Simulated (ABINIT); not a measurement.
# AgAu (P4/mmm) in ABINIT: reference runs

Aim: a first look at AgAu with PBE, on the cell as given and on a disturbed one.

All numbers are computed with ABINIT 10.8.3 (patched build); they aren't measurements. Logs are shortened: lines on timing, memory, paths and dates and some standing lists are left out, and cuts for length are marked. The log counts tension as positive stress, the text compression.

## 1. The structure

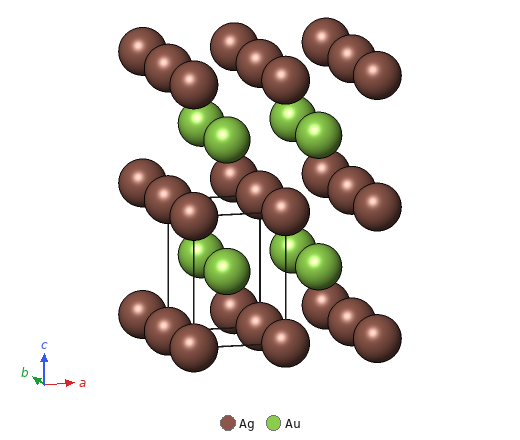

The structure, seen slightly off an axis (silver brown, gold green).

The cell was built by a generator and needn't be a form met in nature.

## 2. Single point, PBE

Input file run.abi:

```
pp_dirpath "./"
pseudos "Ag.GGA_PBE-JTH.xml, Au.GGA_PBE-JTH.xml"

acell 3*1.0
rprim
     5.7776114636     0.0000000000     0.0000000000
     0.0000000000     5.7776114636     0.0000000000
     0.0000000000     0.0000000000     8.1169273572
ntypat 2
znucl 47 79
natom 2
typat 1 2
xred
     0.0000000000     0.0000000000     0.0000000000
     0.5000000000     0.5000000000     0.5000000000

ecut 20.0
pawecutdg 40.0
pawxcdev 0

kptopt 1
ngkpt 9 9 6
nshiftk 1
shiftk 0.0 0.0 0.0

ixc 11

nband 15
occopt 3
tsmear 0.05 eV

nstep 100
tolvrs 1.0e-9

iomode 3
prtwf 0
prtden 0
prteig 0
prtebands 0
enunit 1
```

Potentials or basis: JTH PAW PBE v2.0.

Started as:

```bash
$ abinit run.abi > log 2>&1
```

run.abo:

```text
.Version 10.8.3 of ABINIT
 Symmetries : space group P4/m m m (#123); Bravais tP (primitive tetrag.)
================================================================================
 Values of the parameters that define the memory need of the present run
     intxc =       0    ionmov =       0      iscf =      17    lmnmax =      18
     lnmax =       6     mgfft =      36  mpssoang =       3    mqgrid =    3001
     natom =       2  nloc_mem =       2    nspden =       1   nspinor =       1
    nsppol =       1      nsym =      16    n1xccc =       1    ntypat =       2
    occopt =       3   xclevel =       2
       mpw =        1180          nfft =       20736          nkpt =          60
 PAW method is used; the additional fine FFT grid is defined by:
   mgfftf=        48    nfftf =     62208
================================================================================
================================================================================

--------------------------------------------------------------------------------
------------- Echo of variables that govern the present computation ------------
--------------------------------------------------------------------------------
 -outvars: echo values of preprocessed input variables --------
            acell      1.0000000000E+00  1.0000000000E+00  1.0000000000E+00 Bohr
              amu      1.07868200E+02  1.96966540E+02
             ecut      2.00000000E+01 Hartree
           enunit           1
                       outvar_i_n : Printing only first  50 k-points.
              ixc          11
                       outvar_i_n : Printing only first  50 k-points.
         kptrlatt        9    0    0      0    9    0      0    0    6
          kptrlen      4.87015641E+01
            natom           2
            nband          15
            ngfft          24      24      36
          ngfftdg          36      36      48
             nkpt          60
            nstep         100
             nsym          16
           ntypat           2
                       prtocc : prtvol=0, do not print more k-points.
           occopt           3
        pawecutdg      4.00000000E+01 Hartree
         pawxcdev           0
           prtden           0
        prtebands           0
           prteig           0
            prtwf           0
            rprim      5.7776114636E+00  0.0000000000E+00  0.0000000000E+00
                       0.0000000000E+00  5.7776114636E+00  0.0000000000E+00
                       0.0000000000E+00  0.0000000000E+00  8.1169273572E+00
          spgroup         123
           tolvrs      1.00000000E-09
           tsmear      1.83746611E-03 Hartree
            typat      1  2
           useylm           1
                       outvars : Printing only first  50 k-points.
           xangst      0.0000000000E+00  0.0000000000E+00  0.0000000000E+00
                       1.5286901590E+00  1.5286901590E+00  2.1476464885E+00
            xcart      0.0000000000E+00  0.0000000000E+00  0.0000000000E+00
                       2.8888057318E+00  2.8888057318E+00  4.0584636786E+00
[... 141 lines left out ...]
 rms dE/dt=  0.0000E+00; max dE/dt=  0.0000E+00; dE/dt below (all hartree)
    1       0.000000000000      0.000000000000      0.000000000000
    2       0.000000000000      0.000000000000      0.000000000000

 cartesian coordinates (angstrom) at end:
    1      0.00000000000000     0.00000000000000     0.00000000000000
    2      1.52869015895744     1.52869015895744     2.14764648853569

 cartesian forces (hartree/bohr) at end:
    1     -0.00000000000000    -0.00000000000000    -0.00000000000000
    2     -0.00000000000000    -0.00000000000000    -0.00000000000000
 frms,max,avg= 0.0000000E+00 0.0000000E+00   0.000E+00  0.000E+00  0.000E+00 h/b

 cartesian forces (eV/Angstrom) at end:
    1     -0.00000000000000    -0.00000000000000    -0.00000000000000
    2     -0.00000000000000    -0.00000000000000    -0.00000000000000
 frms,max,avg= 0.0000000E+00 0.0000000E+00   0.000E+00  0.000E+00  0.000E+00 e/A
 length scales=  1.000000000000  1.000000000000  1.000000000000 bohr
              =  0.529177210544  0.529177210544  0.529177210544 angstroms
 Fermi (or HOMO) energy (eV) =   3.97502   Average Vxc (eV)= -11.15427
 Eigenvalues (   eV  ) for nkpt=  60  k points:
 kpt#   1, nband= 15, wtk=  0.00206, kpt=  0.0000  0.0000  0.0000 (reduced coord)
  -3.53680   -1.53706   -1.41998   -0.12197   -0.12197   -0.07403    0.68229    0.86133
   1.73603    1.83830    1.83830    5.68733    9.29606   13.70826   13.70826
 prteigrs : prtvol=0 or 1, do not print more k-points.

--- !EnergyTerms
iteration_state     : {dtset: 1, }
comment             : Components of total free energy in Hartree
kinetic             :  1.90702412120411E+01
hartree             :  1.14326171620053E+01
xc                  : -1.51253619779782E+01
Ewald energy        : -6.80464163879816E+01
psp_core            :  6.14166170340888E+00
local_psp           : -3.36890603016686E+01
PAW spherical_terms :  7.84043034528950E+00
internal            : -7.23758882448836E+01
'-kT*entropy'       : -2.62983329043243E-04
total_energy        : -7.23761512282126E+01
total_energy_eV     : -1.96945540606843E+03
...

--- !EnergyTermsDC
iteration_state     : {dtset: 1, }
comment             : '"Double-counting" decomposition of free energy'
band_energy         :  2.33171451580853E-01
Ewald energy        : -6.80464163879816E+01
psp_core            :  6.14166170340888E+00
xc_dc               : -1.92927459404055E+01
PAW spherical_terms :  8.58848019053512E+00
internal            : -7.23758489828623E+01
'-kT*entropy'       : -2.62983329043243E-04
total_energy_dc     : -7.23761119661913E+01
total_energy_dc_eV  : -1.96945433769440E+03
...

--- !EnergyTermsWithPAWCore
iteration_state     : {dtset: 1, }
comment             : 'Components of total free energy, including PAW core contributions'
Total energy        : -2.43281227107150E+04
Total energy DC     : -2.43281226714530E+04
Total energy (eV)   : -6.62001943720888E+05
Total energy DC (eV): -6.62001942652513E+05
...

 Cartesian components of stress tensor (hartree/bohr^3)
  sigma(1 1)=  3.33921611E-04  sigma(3 2)=  0.00000000E+00
  sigma(2 2)=  3.33921611E-04  sigma(3 1)=  0.00000000E+00
  sigma(3 3)=  2.96744261E-04  sigma(2 1)=  0.00000000E+00

-Cartesian components of stress tensor (GPa)         [Pressure= -9.4597E+00 GPa]
- sigma(1 1)=  9.82431298E+00  sigma(3 2)=  0.00000000E+00
- sigma(2 2)=  9.82431298E+00  sigma(3 1)=  0.00000000E+00
- sigma(3 3)=  8.73051759E+00  sigma(2 1)=  0.00000000E+00

== END DATASET(S) ==============================================================
================================================================================

 -outvars: echo values of variables after computation  --------
            acell      1.0000000000E+00  1.0000000000E+00  1.0000000000E+00 Bohr
           etotal     -7.2376111966E+01
            fcart     -0.0000000000E+00 -0.0000000000E+00 -0.0000000000E+00
                      -0.0000000000E+00 -0.0000000000E+00 -0.0000000000E+00
            rprim      5.7776114636E+00  0.0000000000E+00  0.0000000000E+00
                       0.0000000000E+00  5.7776114636E+00  0.0000000000E+00
                       0.0000000000E+00  0.0000000000E+00  8.1169273572E+00
           strten      3.3392161095E-04  3.3392161095E-04  2.9674426130E-04
                       0.0000000000E+00  0.0000000000E+00  0.0000000000E+00
           xangst      0.0000000000E+00  0.0000000000E+00  0.0000000000E+00
                       1.5286901590E+00  1.5286901590E+00  2.1476464885E+00
             xred      0.0000000000E+00  0.0000000000E+00  0.0000000000E+00
                       5.0000000000E-01  5.0000000000E-01  5.0000000000E-01
 Calculation completed.
```

Wall time 59 s (1 thread of Arm Neoverse V1, shared host); peak memory 0.12 GiB.

What came out:

```
Free energy                                           : -1969.4543 eV
Pressure                                              : -9.5 GPa
Band gap on the k mesh                                : none (metal or under the smearing width)
Valence electrons inside the program's atomic spheres : Ag 9.67; Au 9.36
```

Stress tensor (GPa, compression positive):
```
-9.82  0.00  0.00
 0.00 -9.82  0.00
 0.00  0.00 -8.73
```

Spin-orbit coupling is left out, which matters for the levels of Au.

(Part 1 of 2 ends here.)
